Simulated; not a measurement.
**Rh: a changed input and its effect**

System: Rh (Im-3m, 1 atom in the cell).
Method of run 1: DFT, PBEsol, plane waves (420 eV) with PAW, scalar-relativistic, no spin polarisation.

Text and figures count atoms from 1; the logs count them from 0 in places.

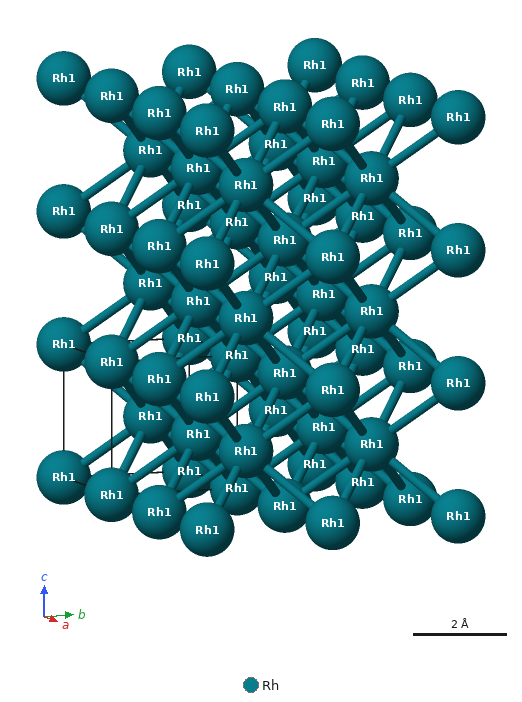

The structure as given in the input (ball-and-stick view of the cell 2 times as large as that of the calculation, set on its symmetry axes, repeated 3 × 2 × 3, seen slightly off an axis; atoms are numbered from 1 in the order of the input).

Input, run 1:
```yaml
crystal:
  lattice:
    - [-1.4520749027, 1.4520749027, 1.4520749027]
    - [1.4520749027, -1.4520749027, 1.4520749027]
    - [1.4520749027, 1.4520749027, -1.4520749027]
  atoms:
    - { symbol: Rh, position: [0.0, 0.0, 0.0] }
hamiltonian:
  xc: pbesol
  pseudopotentials:
    kind: paw
    paw:
      Rh: "pseudopotentials/Rh.paw"
basis:
  ecutwfc: 420
  fft_grid_basis: typed
kpoints:
  mp_grid: { grid: [16, 16, 16], shift: [0, 0, 0] }
magnetization:
  spin_polarized: false
scf:
  occupations: { method: fermi_dirac, width: 0.1 }
  lower_state_search: "off"
output:
  stress: true
```

Hardware: 2 threads of an x86-64 CPU, shared host.

Output, shortened to warnings, some set-up lines, iterations and results (run 1):
```
Warning: [file] the record states the generating functional pbe (its physics header spells it `PBE`), which answers neither for hamiltonian.xc's functional nor for the pbesol family's — results may be inconsistent (PPs are generated against a specific XC)
Basis set: ecut = 420 eV, 225 PW (Γ)
Symmetry: 48 space group operations
k-points: 145 of 4096
Initial density: superposition of atomic densities (neutral atoms: chi_scale 0, normalization atom), corrected by the library's trained network
[...]
SCF iter   1: F=—  HF=-6338.182130 eV  |F-HF|=—  |Δ(HF+E_count)|=         —  Δρ=1.10e-2  dr2=9.63e-3  ethr=1.77e-3  ⟨swp⟩=5.1  Hψ=10391  notcnv=0
SCF iter   2: F=—  HF=-6338.179324 eV  |F-HF|=—  |Δ(HF+E_count)|=   2.81e-3  Δρ=3.74e-3  dr2=6.04e-4  ethr=5.66e-5  ⟨swp⟩=2.6  Hψ=4058  notcnv=0
SCF iter   3: F=—  HF=-6338.179203 eV  |F-HF|=—  |Δ(HF+E_count)|=   1.21e-4  Δρ=1.80e-3  dr2=7.17e-5  ethr=3.55e-6  ⟨swp⟩=2.5  Hψ=2838  notcnv=0
SCF iter   4: F=—  HF=-6338.179218 eV  |F-HF|=—  |Δ(HF+E_count)|=   1.53e-5  Δρ=1.00e-4  dr2=3.05e-7  ethr=4.22e-7  ⟨swp⟩=1.1  Hψ=1940  notcnv=0
SCF iter   5: F=-6338.179219 eV  HF=-6338.179219 eV  |F-HF|=1.41e-8  |Δ(HF+E_count)|=   4.43e-7  Δρ=1.90e-5  dr2=2.66e-8  ethr=1.80e-9  ⟨swp⟩=2.0  Hψ=3068  notcnv=0
SCF iter   6: F=-6338.179219 eV  HF=-6338.179219 eV  |F-HF|=4.39e-10  |Δ(HF+E_count)|=   3.98e-9  Δρ=3.00e-6  dr2=6.97e-10  ethr=1.56e-10  ⟨swp⟩=2.0  Hψ=5809  notcnv=0
SCF 1 converged in 6 iterations: F = -6338.179219 eV  dr2 = 6.97e-10
SCF converged after 6 iterations
Free energy (F): -6338.179219 eV
Harris-Foulkes:  -6338.179219 eV  (|F-HF|=4.39e-10)
Internal energy: -6338.115458 eV  (E = F + TS)
E sigma→0 (E₀):  -6338.147338 eV
Entropy (-TS):   -0.063761 eV (-63.761 meV/atom)
Fermi energy:    25.554127 eV
--- Per-component energies (eV) ---
  E_band       = -33.080905
  E_kinetic    = 578.999440
  E_local      = -1425.028814  (includes V_loc(G=0)·N_el)
  E_nonlocal   = 358.154307
  E_hartree    = 504.011897
  E_xc         = -222.337783
  E_vxc        = -280.273544  (∫ρ·V_xc dr)
  E_paw        = -3524.774215  (= ΣΔE_a)
  E_vpaw       = -272.957996  (= ΣTr[D̂ρ^β])
  E_aug_tail   = 0.000840  (compensation charges beyond the density's cutoff)
  E_ewald      = -2607.417329
  E_core_change = 0.276200  (= ΣΔE_core)
  E_smearing   = -0.063761  (= −TS)
  E_closure    = 0.000000  (closes the sum)
  Σ components = -6338.179219   (vs F -6338.179219, Δ=0.00e0)
--- Stress (GPa, compression-positive) ---
       47.004436      -0.000000       0.000000
       -0.000000      47.004436      -0.000000
       -0.000000       0.000000      47.004436
  P = ⅓ Tr σ = 47.0044 GPa (470.044 kbar)
```

The input of run 2 differs as follows (lines with − go, lines with + come):
```diff
-    - [-1.4520749027, 1.4520749027, 1.4520749027]
-    - [1.4520749027, -1.4520749027, 1.4520749027]
-    - [1.4520749027, 1.4520749027, -1.4520749027]
+    - [-1.5736233919, 1.5736233919, 1.5736233919]
+    - [1.5736233919, -1.5736233919, 1.5736233919]
+    - [1.5736233919, 1.5736233919, -1.5736233919]
```

How does run 2 compare with run 1?

With the same functional and potentials, run 2 lies 83.1 meV per atom lower. The pressure goes from 47.00 to −22.60 GPa. The volume per atom goes from 12.25 to 15.59 Å³. The number of SCF iterations is the same. The plane waves at Γ go from 225 to 321.

Output, shortened to warnings, some set-up lines, iterations and results (run 2):
```
Warning: [file] the record states the generating functional pbe (its physics header spells it `PBE`), which answers neither for hamiltonian.xc's functional nor for the pbesol family's — results may be inconsistent (PPs are generated against a specific XC)
Basis set: ecut = 420 eV, 321 PW (Γ)
Symmetry: 48 space group operations
k-points: 145 of 4096
Initial density: superposition of atomic densities (neutral atoms: chi_scale 0, normalization atom), corrected by the library's trained network
[...]
SCF iter   1: F=—  HF=-6338.266637 eV  |F-HF|=—  |Δ(HF+E_count)|=         —  Δρ=1.28e-2  dr2=1.47e-2  ethr=1.77e-3  ⟨swp⟩=4.9  Hψ=10238  notcnv=0
SCF iter   2: F=—  HF=-6338.263074 eV  |F-HF|=—  |Δ(HF+E_count)|=   3.56e-3  Δρ=5.33e-3  dr2=2.24e-3  ethr=8.65e-5  ⟨swp⟩=2.4  Hψ=4065  notcnv=0
SCF iter   3: F=—  HF=-6338.262410 eV  |F-HF|=—  |Δ(HF+E_count)|=   6.65e-4  Δρ=2.53e-3  dr2=1.69e-4  ethr=1.32e-5  ⟨swp⟩=2.3  Hψ=2668  notcnv=0
SCF iter   4: F=—  HF=-6338.262327 eV  |F-HF|=—  |Δ(HF+E_count)|=   8.28e-5  Δρ=1.48e-4  dr2=7.78e-7  ethr=9.95e-7  ⟨swp⟩=1.0  Hψ=1895  notcnv=0
SCF iter   5: F=—  HF=-6338.262329 eV  |F-HF|=—  |Δ(HF+E_count)|=   1.71e-6  Δρ=2.28e-5  dr2=3.34e-8  ethr=4.57e-9  ⟨swp⟩=2.1  Hψ=3131  notcnv=0
SCF iter   6: F=-6338.262329 eV  HF=-6338.262329 eV  |F-HF|=5.82e-11  |Δ(HF+E_count)|=   3.46e-9  Δρ=3.48e-6  dr2=3.88e-10  ethr=1.96e-10  ⟨swp⟩=2.4  Hψ=5973  notcnv=0
SCF 1 converged in 6 iterations: F = -6338.262329 eV  dr2 = 3.88e-10
SCF converged after 6 iterations
Free energy (F): -6338.262329 eV
Harris-Foulkes:  -6338.262329 eV  (|F-HF|=5.82e-11)
Internal energy: -6338.176967 eV  (E = F + TS)
E sigma→0 (E₀):  -6338.219648 eV
Entropy (-TS):   -0.085362 eV (-85.362 meV/atom)
Fermi energy:    18.730185 eV
--- Per-component energies (eV) ---
  E_band       = -135.666717
  E_kinetic    = 570.216656
  E_local      = -1718.872823  (includes V_loc(G=0)·N_el)
  E_nonlocal   = 357.724679
  E_hartree    = 601.578244
  E_xc         = -218.826960
  E_vxc        = -275.575398  (∫ρ·V_xc dr)
  E_paw        = -3524.256372  (= ΣΔE_a)
  E_vpaw       = -272.317695  (= ΣTr[D̂ρ^β])
  E_aug_tail   = 0.000812  (compensation charges beyond the density's cutoff)
  E_ewald      = -2406.017402
  E_core_change = 0.276200  (= ΣΔE_core)
  E_smearing   = -0.085362  (= −TS)
  E_closure    = 0.000000  (closes the sum)
  Σ components = -6338.262329   (vs F -6338.262329, Δ=0.00e0)
--- Stress (GPa, compression-positive) ---
      -22.603705       0.000000      -0.000000
        0.000000     -22.603705      -0.000000
        0.000000       0.000000     -22.603705
  P = ⅓ Tr σ = -22.6037 GPa (-226.037 kbar)
```

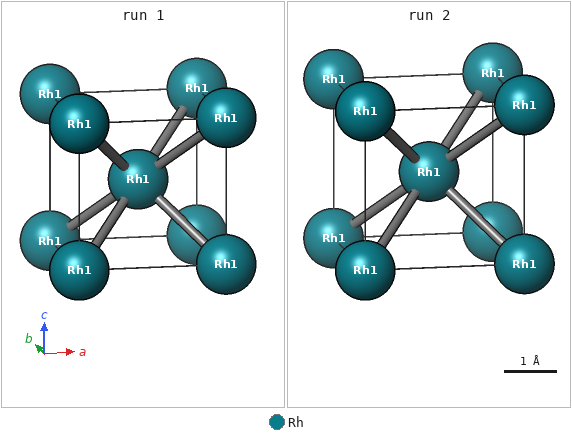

The two input geometries at one scale (ball-and-stick view of the cell 2 times as large as that of the calculation, set on its symmetry axes, seen slightly off an axis). The atoms keep their places relative to the cell (all moves are under 0.005 Å). Cell: a = b = c 2.904 → 3.147 Å (+8.4 %). Volume +27.3 %. Among the contacts that change: Rh1–Rh1 2.515 → 2.726 Å.

The two runs side by side:

| quantity | run 1 | run 2 |
| --- | --- | --- |
| outcome | converged | converged |
| free energy per atom (eV) | −6338.1792 | −6338.2623 |
| energy per atom, smearing taken to zero (eV) | −6338.1473 | −6338.2196 |
| pressure (GPa) | 47.00 | −22.60 |
| volume per atom (Å³) | 12.25 | 15.59 |
| SCF iterations | 6 | 6 |
| irreducible k-points | 145 | 145 |
| plane waves at Γ | 225 | 321 |
| wall time (shared host) | 0.51 s | 0.58 s |

For both runs: Warnings: the PAW datasets were made with another functional. For run 1: The cell is under a pressure of 47 GPa at this level, so it is not at its volume of zero pressure. For run 2: The cell is under a tension of 23 GPa at this level, so it is not at its volume of zero pressure.
